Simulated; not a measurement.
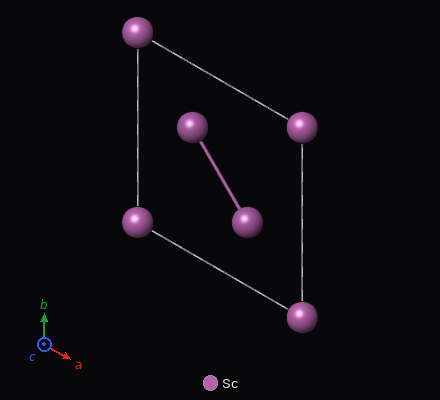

The structure, seen along [001]; the drawing may span several cells.

Structure (in its standard cell), coordinates from a relaxation with the program, DFT, LDA (PW92), plane waves (420 eV) with PAW, scalar-relativistic; the starting structure was generated, so it need not be a known form of this composition:

```xyz
3
Lattice="4.9709 0.0000 0.0000 -2.4854 4.3049 0.0000 0.0000 0.0000 3.1346" Properties=species:S:1:pos:R:3 pbc="T T T"
Sc    0.0000    0.0000    0.0000
Sc    0.0000    2.8699    1.5673
Sc    2.4854    1.4350    1.5673
```

Predict the [001] zone-axis pattern (300 kV, kinematic, B = 1 Å²).

The spots form a hexagonal net with both shortest vectors at d = 2.49 Å, 60.0° apart. They are 2 -1 0 and 1 1 0. The pattern has symmetry 6mm. Reflections such as 1 -1 0, 1 0 0, 0 1 0 are allowed by the space group alone, but for these atoms absent or too weak to see.

Strongest reflections with d > 0.80 Å, one of each family (|F|² from tabulated Gaussian fits of the electron scattering factors, times a small damping for the curvature of the Ewald sphere):

```csv
hkl,d (Å),I (strongest = 100)
2 -1 0,2.485,100
3 0 0,1.435,26
4 -2 0,1.243,16
5 -1 0,0.939,6
6 -3 0,0.828,3
```

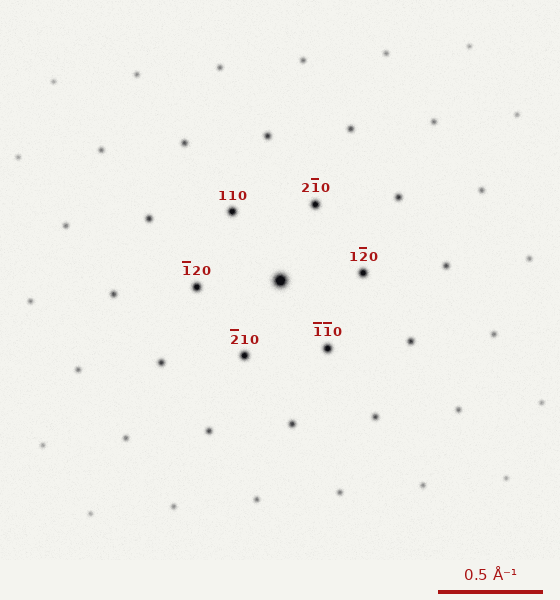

Calculated pattern, seen from the source side with [001] pointing towards the source.

Run time: the run behind this (3 atoms in its input) took 9.1 s on 2 threads (processor not recorded). The program was a development build.
